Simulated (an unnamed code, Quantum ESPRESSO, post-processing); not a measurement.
# Charging H-SiC-H chair, 1 layer, part 3 of 4

Wanted: the capacitance of H-SiC-H chair, 1 layer by the effective screening medium.

Quantum ESPRESSO 7.5; plane-wave DFT, PBE, GBRV ultrasoft pseudopotentials; geometry by the unnamed code with PAW datasets.

So far: The structure; Geometry from the unnamed code; Self-consistent run: charge -0.0247 e a cell; SCF with pw.x: charge -0.0124 e.

## 5. Ground state

File q2.in:

```
&control
  prefix = 'q2'
  outdir = './out'
  pseudo_dir = './pseudo'
  calculation = 'scf'
  tprnfor = .true.
/
&system
  ibrav = 0
  nat = 4
  ntyp = 3
  ecutwfc = 40
  ecutrho = 200
  occupations = 'smearing'
  smearing = 'fd'
  degauss = 0.004
  assume_isolated = 'esm'
  esm_bc = 'bc3'
  tot_charge = 0.0
/
&electrons
  conv_thr = 1e-08
  mixing_beta = 0.4
  electron_maxstep = 120
  mixing_mode = 'local-TF'
  startingpot = 'file'
/
ATOMIC_SPECIES
  H   1.0080  h_pbe_v1.4.uspp.F.UPF
  C   12.0110  c_pbe_v1.2.uspp.F.UPF
  Si  28.0850  si_pbe_v1.uspp.F.UPF
CELL_PARAMETERS angstrom
  3.12307514887973 0.00000000000000 0.00000000000000
  -1.56153757443986 2.70466241685771 -0.00000000000000
  0.00000000000000 -0.00000000000000 19.11333333330000
ATOMIC_POSITIONS crystal
  H   0.666666666667 0.333333333333 0.021489857022
  C   0.666666666667 0.333333333333 0.079409290407
  Si  0.333333333333 0.666666666667 0.109499747941
  H   0.333333333333 0.666666666667 0.187788133910
K_POINTS automatic
  24 24 1 0 0 0
```

The run is started by

```bash
$ cp -r out/q1.save out/q2.save
$ OMP_NUM_THREADS=1 mpirun -n 2 pw.x -nk 2 -in q2.in > q2.out
```

The program printed:

```text
[banner, memory and clock lines left out]
Program PWSCF v.7.5 starts
[...]
Message from routine setup:
[...]
number of electrons       =        10.00
     number of Kohn-Sham states=            9
     kinetic-energy cutoff     =      40.0000  Ry
     charge density cutoff     =     200.0000  Ry
[...]
number of k points=    61  Fermi-Dirac smearing, width (Ry)=  0.0040
[...]
Dense  grid:    52033 G-vectors     FFT dimensions: (  27,  27, 180)
[...]
The initial density is read from file :
[...]
negative rho (up, down):  2.797E-04 0.000E+00
     Starting wfcs are   10 randomized atomic wfcs
[...]
negative rho (up, down):  1.805E-04 0.000E+00
[...]
estimated scf accuracy    <       0.00106326 Ry
[...]
negative rho (up, down):  2.675E-05 0.000E+00
[...]
estimated scf accuracy    <       0.00078257 Ry
[...]
negative rho (up, down):  1.325E-05 0.000E+00
[...]
estimated scf accuracy    <       0.00018247 Ry
[...]
negative rho (up, down):  2.494E-05 0.000E+00
[...]
estimated scf accuracy    <       0.00008706 Ry
[...]
negative rho (up, down):  1.323E-04 0.000E+00
[...]
estimated scf accuracy    <       0.00005584 Ry
[...]
negative rho (up, down):  1.289E-04 0.000E+00
[...]
estimated scf accuracy    <       0.00002823 Ry
[...]
negative rho (up, down):  2.811E-04 0.000E+00
[...]
estimated scf accuracy    <       0.00000898 Ry
[...]
negative rho (up, down):  3.962E-04 0.000E+00
[...]
estimated scf accuracy    <       0.00000325 Ry
[...]
negative rho (up, down):  4.859E-04 0.000E+00
[...]
estimated scf accuracy    <       0.00000099 Ry
[...]
negative rho (up, down):  5.002E-04 0.000E+00
[...]
estimated scf accuracy    <       0.00000039 Ry
[...]
negative rho (up, down):  5.415E-04 0.000E+00
[...]
estimated scf accuracy    <       0.00000024 Ry
[...]
negative rho (up, down):  5.613E-04 0.000E+00
[...]
estimated scf accuracy    <       0.00000008 Ry
[...]
negative rho (up, down):  5.598E-04 0.000E+00
[...]
estimated scf accuracy    <       0.00000005 Ry
[...]
negative rho (up, down):  5.649E-04 0.000E+00
[...]
estimated scf accuracy    <       0.00000001 Ry
[...]
negative rho (up, down):  5.664E-04 0.000E+00
[...]
the Fermi energy is    -4.8521 ev
!    total energy              =     -23.45695998 Ry
     estimated scf accuracy    <          1.3E-09 Ry
     smearing contrib. (-TS)   =      -0.00000000 Ry
     internal energy E=F+TS    =     -23.45695998 Ry
[...]
one-electron contribution =   -1131.17188760 Ry
     hartree contribution      =     566.30301012 Ry
     xc contribution           =      -9.43854015 Ry
     ewald contribution        =     550.85045765 Ry
     convergence has been achieved in  15 iterations
     negative rho (up, down):  5.664E-04 0.000E+00
[...]
Total force =     0.006182     Total SCF correction =     0.000043
[...]
```

This step gave:

```
Fermi energy                                                   : -4.852 eV
vacuum line at the lower end of the cell, over the Fermi level : 3.104 eV
slope of the potential above                                   : 4.22e-5 eV/Å
vacuum line at the upper end of the cell, over the Fermi level : 4.852 eV
```

The run needed 15 iterations to bring the estimated error under 1e-08 Ry.

The electrode's potential over the Fermi level goes from 0.927 to 4.852 eV, the far face's from 1.312 to 3.104 eV. The neutral sheet has a gap, in which the smearing places the Fermi level.

## 6. SCF with pw.x: charge 0.0124 e

q3.in, as its differences from the input of step 5:

```diff
@@ -1,3 +1,3 @@
 &control
-  prefix = 'q2'
+  prefix = 'q3'
   outdir = './out'
@@ -18,3 +18,3 @@
   esm_bc = 'bc3'
-  tot_charge = 0.0
+  tot_charge = 0.0124
 /
```

The run is started by

```bash
$ cp -r out/q2.save out/q3.save
$ OMP_NUM_THREADS=1 mpirun -n 2 pw.x -nk 2 -in q3.in > q3.out
```

The program printed:

```text
[banner, memory and clock lines left out]
Program PWSCF v.7.5 starts
[...]
Message from routine setup:
[...]
number of electrons       =         9.99
     number of Kohn-Sham states=            9
     kinetic-energy cutoff     =      40.0000  Ry
     charge density cutoff     =     200.0000  Ry
[...]
number of k points=    61  Fermi-Dirac smearing, width (Ry)=  0.0040
[...]
Dense  grid:    52033 G-vectors     FFT dimensions: (  27,  27, 180)
[...]
The initial density is read from file :
[...]
negative rho (up, down):  5.657E-04 0.000E+00
     Starting wfcs are   10 randomized atomic wfcs
[...]
negative rho (up, down):  5.700E-04 0.000E+00
[...]
estimated scf accuracy    <       0.00103678 Ry
[...]
negative rho (up, down):  5.406E-04 0.000E+00
[...]
estimated scf accuracy    <       0.00071071 Ry
[...]
negative rho (up, down):  5.362E-04 0.000E+00
[...]
estimated scf accuracy    <       0.00013571 Ry
[...]
negative rho (up, down):  4.545E-04 0.000E+00
[...]
estimated scf accuracy    <       0.00005385 Ry
[...]
negative rho (up, down):  4.051E-04 0.000E+00
[...]
estimated scf accuracy    <       0.00002640 Ry
[...]
negative rho (up, down):  3.601E-04 0.000E+00
[...]
estimated scf accuracy    <       0.00000873 Ry
[...]
negative rho (up, down):  3.829E-04 0.000E+00
[...]
estimated scf accuracy    <       0.00000141 Ry
[...]
negative rho (up, down):  4.445E-04 0.000E+00
[...]
estimated scf accuracy    <       0.00000082 Ry
[...]
negative rho (up, down):  5.069E-04 0.000E+00
[...]
estimated scf accuracy    <       0.00000099 Ry
[...]
negative rho (up, down):  5.254E-04 0.000E+00
[...]
estimated scf accuracy    <       0.00000047 Ry
[...]
negative rho (up, down):  5.474E-04 0.000E+00
[...]
estimated scf accuracy    <       0.00000045 Ry
[...]
negative rho (up, down):  5.637E-04 0.000E+00
[...]
estimated scf accuracy    <       0.00000001 Ry
[...]
negative rho (up, down):  5.638E-04 0.000E+00
[...]
estimated scf accuracy    <       0.00000003 Ry
[...]
negative rho (up, down):  5.682E-04 0.000E+00
[...]
estimated scf accuracy    <       0.00000003 Ry
[...]
negative rho (up, down):  5.704E-04 0.000E+00
[...]
estimated scf accuracy    <       0.00000002 Ry
[...]
negative rho (up, down):  5.731E-04 0.000E+00
[...]
the Fermi energy is    -7.8443 ev
!    total energy              =     -23.45059495 Ry
     estimated scf accuracy    <          4.5E-09 Ry
     smearing contrib. (-TS)   =      -0.00013016 Ry
     internal energy E=F+TS    =     -23.45046480 Ry
[...]
one-electron contribution =   -1130.01983384 Ry
     hartree contribution      =     565.14947654 Ry
     xc contribution           =      -9.43056516 Ry
     ewald contribution        =     550.85045765 Ry
     convergence has been achieved in  16 iterations
     negative rho (up, down):  5.731E-04 0.000E+00
[...]
Total force =     0.006540     Total SCF correction =     0.000175
[...]
```

Numbers from this step:

- Fermi energy: -7.844 eV
- vacuum line at the lower end of the cell, over the Fermi level: 4.520 eV
- slope of the potential above: 0.2657 eV/Å
- vacuum line at the upper end of the cell, over the Fermi level: 7.844 eV

The electrode's potential over the Fermi level goes from 4.852 to 7.844 eV, the far face's from 3.104 to 4.520 eV. The neutral sheet has a gap, in which the smearing places the Fermi level.

## 7. SCF with pw.x: charge 0.0247 e

q4.in, as its differences from the input of step 6:

```diff
@@ -1,3 +1,3 @@
 &control
-  prefix = 'q3'
+  prefix = 'q4'
   outdir = './out'
@@ -18,3 +18,3 @@
   esm_bc = 'bc3'
-  tot_charge = 0.0124
+  tot_charge = 0.0247
 /
```

The run is started by

```bash
$ cp -r out/q3.save out/q4.save
$ OMP_NUM_THREADS=1 mpirun -n 2 pw.x -nk 2 -in q4.in > q4.out
```

The program printed:

```text
[banner, memory and clock lines left out]
Program PWSCF v.7.5 starts
[...]
Message from routine setup:
[...]
number of electrons       =         9.98
     number of Kohn-Sham states=            9
     kinetic-energy cutoff     =      40.0000  Ry
     charge density cutoff     =     200.0000  Ry
[...]
number of k points=    61  Fermi-Dirac smearing, width (Ry)=  0.0040
[...]
Dense  grid:    52033 G-vectors     FFT dimensions: (  27,  27, 180)
[...]
The initial density is read from file :
[...]
negative rho (up, down):  5.724E-04 0.000E+00
     Starting wfcs are   10 randomized atomic wfcs
[...]
negative rho (up, down):  5.763E-04 0.000E+00
[...]
estimated scf accuracy    <       0.00099702 Ry
[...]
negative rho (up, down):  5.433E-04 0.000E+00
[...]
estimated scf accuracy    <       0.00068208 Ry
[...]
negative rho (up, down):  5.289E-04 0.000E+00
[...]
estimated scf accuracy    <       0.00013279 Ry
[...]
negative rho (up, down):  4.359E-04 0.000E+00
[...]
estimated scf accuracy    <       0.00005013 Ry
[...]
negative rho (up, down):  3.975E-04 0.000E+00
[...]
estimated scf accuracy    <       0.00002494 Ry
[...]
negative rho (up, down):  3.698E-04 0.000E+00
[...]
estimated scf accuracy    <       0.00000844 Ry
[...]
negative rho (up, down):  3.942E-04 0.000E+00
[...]
estimated scf accuracy    <       0.00000137 Ry
[...]
negative rho (up, down):  4.754E-04 0.000E+00
[...]
estimated scf accuracy    <       0.00000072 Ry
[...]
negative rho (up, down):  5.174E-04 0.000E+00
[...]
estimated scf accuracy    <       0.00000163 Ry
[...]
negative rho (up, down):  5.582E-04 0.000E+00
[...]
estimated scf accuracy    <       0.00000063 Ry
[...]
negative rho (up, down):  5.600E-04 0.000E+00
[...]
estimated scf accuracy    <       0.00000033 Ry
[...]
negative rho (up, down):  5.703E-04 0.000E+00
[...]
estimated scf accuracy    <       0.00000008 Ry
[...]
negative rho (up, down):  5.716E-04 0.000E+00
[...]
estimated scf accuracy    <       0.00000001 Ry
[...]
negative rho (up, down):  5.745E-04 0.000E+00
[...]
estimated scf accuracy    <       0.00000003 Ry
[...]
negative rho (up, down):  5.762E-04 0.000E+00
[...]
estimated scf accuracy    <       0.00000001 Ry
[...]
negative rho (up, down):  5.791E-04 0.000E+00
[...]
the Fermi energy is    -9.4864 ev
!    total energy              =     -23.44275991 Ry
     estimated scf accuracy    <          5.7E-09 Ry
     smearing contrib. (-TS)   =      -0.00019564 Ry
     internal energy E=F+TS    =     -23.44256426 Ry
[...]
one-electron contribution =   -1128.87159489 Ry
     hartree contribution      =     564.00112143 Ry
     xc contribution           =      -9.42254846 Ry
     ewald contribution        =     550.85045765 Ry
     convergence has been achieved in  16 iterations
     negative rho (up, down):  5.791E-04 0.000E+00
[...]
Total force =     0.011630     Total SCF correction =     0.000157
[...]
```

Numbers from this step:

| Property | Result |
| --- | --- |
| Fermi energy | -9.486 eV |
| vacuum line at the lower end of the cell, over the Fermi level | 4.590 eV |
| slope of the potential above | 0.5292 eV/Å |
| vacuum line at the upper end of the cell, over the Fermi level | 9.487 eV |

The electrode's potential over the Fermi level goes from 7.844 to 9.487 eV, the far face's from 4.520 to 4.590 eV.

## 8. Ground state: charge 0.0495 e

q5.in, as its differences from the input of step 7:

```diff
@@ -1,3 +1,3 @@
 &control
-  prefix = 'q4'
+  prefix = 'q5'
   outdir = './out'
@@ -18,3 +18,3 @@
   esm_bc = 'bc3'
-  tot_charge = 0.0247
+  tot_charge = 0.0495
 /
```

The run is started by

```bash
$ cp -r out/q4.save out/q5.save
$ OMP_NUM_THREADS=1 mpirun -n 2 pw.x -nk 2 -in q5.in > q5.out
```

The program printed:

```text
[banner, memory and clock lines left out]
Program PWSCF v.7.5 starts
[...]
Message from routine setup:
[...]
number of electrons       =         9.95
     number of Kohn-Sham states=            9
     kinetic-energy cutoff     =      40.0000  Ry
     charge density cutoff     =     200.0000  Ry
[...]
number of k points=    61  Fermi-Dirac smearing, width (Ry)=  0.0040
[...]
Dense  grid:    52033 G-vectors     FFT dimensions: (  27,  27, 180)
[...]
The initial density is read from file :
[...]
negative rho (up, down):  5.777E-04 0.000E+00
     Starting wfcs are   10 randomized atomic wfcs
[...]
negative rho (up, down):  5.675E-04 0.000E+00
[...]
estimated scf accuracy    <       0.00390020 Ry
[...]
negative rho (up, down):  8.902E-04 0.000E+00
[...]
estimated scf accuracy    <       0.00268949 Ry
[...]
negative rho (up, down):  9.083E-04 0.000E+00
[...]
estimated scf accuracy    <       0.00036002 Ry
[...]
negative rho (up, down):  5.671E-04 0.000E+00
[...]
estimated scf accuracy    <       0.00018211 Ry
[...]
negative rho (up, down):  5.042E-04 0.000E+00
[...]
estimated scf accuracy    <       0.00008667 Ry
[...]
negative rho (up, down):  3.045E-04 0.000E+00
[...]
estimated scf accuracy    <       0.00003752 Ry
[...]
negative rho (up, down):  2.636E-04 0.000E+00
[...]
estimated scf accuracy    <       0.00001280 Ry
[...]
negative rho (up, down):  2.811E-04 0.000E+00
[...]
estimated scf accuracy    <       0.00000879 Ry
[...]
negative rho (up, down):  4.390E-04 0.000E+00
[...]
estimated scf accuracy    <       0.00000554 Ry
[...]
negative rho (up, down):  4.524E-04 0.000E+00
[...]
estimated scf accuracy    <       0.00000085 Ry
[...]
negative rho (up, down):  5.155E-04 0.000E+00
[...]
estimated scf accuracy    <       0.00000045 Ry
[...]
negative rho (up, down):  5.600E-04 0.000E+00
[...]
estimated scf accuracy    <       0.00000124 Ry
[...]
negative rho (up, down):  5.795E-04 0.000E+00
[...]
estimated scf accuracy    <       0.00000008 Ry
[...]
negative rho (up, down):  5.762E-04 0.000E+00
[...]
estimated scf accuracy    <       0.00000013 Ry
[...]
negative rho (up, down):  5.854E-04 0.000E+00
[...]
estimated scf accuracy    <       0.00000008 Ry
[...]
negative rho (up, down):  5.880E-04 0.000E+00
[...]
estimated scf accuracy    <       0.00000005 Ry
[...]
negative rho (up, down):  5.886E-04 0.000E+00
[...]
estimated scf accuracy    <       0.00000003 Ry
[...]
negative rho (up, down):  5.892E-04 0.000E+00
[...]
the Fermi energy is   -12.7783 ev
!    total energy              =     -23.42246904 Ry
     estimated scf accuracy    <          1.6E-09 Ry
     smearing contrib. (-TS)   =      -0.00027078 Ry
     internal energy E=F+TS    =     -23.42219826 Ry
[...]
one-electron contribution =   -1126.54404086 Ry
     hartree contribution      =     561.67753657 Ry
     xc contribution           =      -9.40615161 Ry
     ewald contribution        =     550.85045765 Ry
     convergence has been achieved in  18 iterations
     negative rho (up, down):  5.892E-04 0.000E+00
[...]
Total force =     0.024041     Total SCF correction =     0.000034
[...]
```

This step gave:

- Fermi energy: -12.78 eV
- vacuum line at the lower end of the cell, over the Fermi level: 4.694 eV
- slope of the potential above: 1.060 eV/Å
- vacuum line at the upper end of the cell, over the Fermi level: 12.78 eV

The electrode's potential over the Fermi level goes from 9.487 to 12.779 eV, the far face's from 4.590 to 4.694 eV.

Gauss's law asks for a slope of 180.95 q/A = 1.060 eV/Å in the gap; the run gives 1.060.

Each curve counts from the Fermi level of its own run.

The runs together. Table of potential energy by z:

```tsv
z (Å)	potential at -0.0124 e (eV)	potential at 0 e (eV)	potential at 0.0124 e (eV)	potential at 0.0247 e (eV)	potential at 0.0495 e (eV)
-8	1.31	3.10	4.52	4.59	4.69
-6	1.31	3.10	4.52	4.59	4.69
-4	1.28	3.10	4.52	4.59	4.69
-2	1.15	3.10	4.52	4.59	4.69
0	-0.194	2.06	3.48	3.54	3.64
2	-17.4	-15.0	-13.6	-13.5	-13.5
4	1.01	3.53	5.10	5.33	5.76
6	1.87	4.85	6.90	7.60	9.01
8	1.34	4.85	7.43	8.66	11.1
```

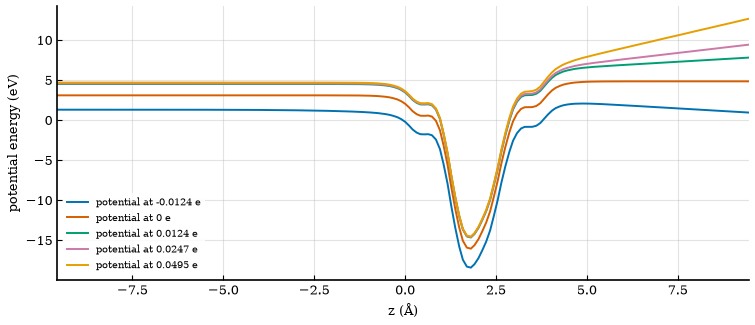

Potential energy, plotted against z.

## 9. Potential against charge, and the capacitance

Electrode's potential less the Fermi level against charge of the slab:

```tsv
charge of the slab (1e13 e/cm²)	electrode's potential less the Fermi level (eV)
-1.47	0.927
0.00	4.85
1.47	7.84
2.92	9.49
5.86	12.8
```

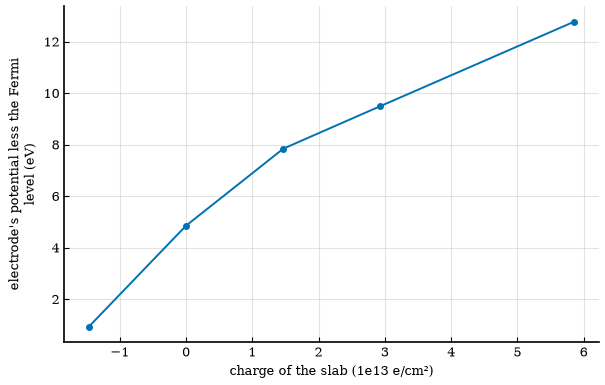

Electrode's potential less the Fermi level against charge of the slab.

Slopes between neighbouring charges; a slope that includes zero charge spans the gap. The differential capacitance by charge of the slab:

```tsv
charge of the slab (1e13 e/cm²)	differential capacitance (μF/cm²)
-0.73	0.599
0.73	0.786
2.20	1.42
4.39	1.43
```

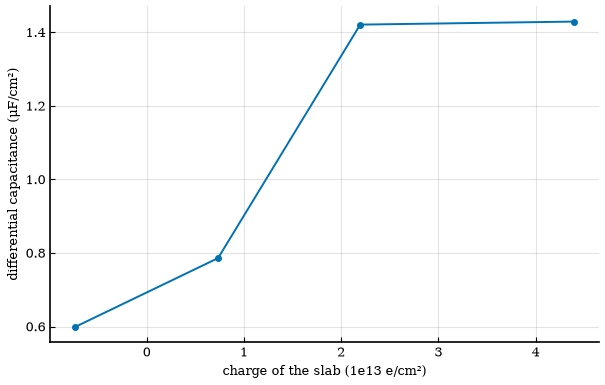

Differential capacitance, plotted against charge of the slab.

[end of part 3 of 4]

[Logs are printed without paths, hosts, clocks, repeated set-up lines and the standing remarks that a program may print on its own settings, such as how far it seeks lower states.]

[Hosts, paths, dates, database ids (printed as entryN), source tags and the programs' standing remarks are cut or masked in the printed files.]

[Maps of the electrostatic potential energy from the unnamed code leave out the sawtooth potential of an applied field or a dipole correction, so their vacuum need not be flat; planar profiles and work functions include it.]
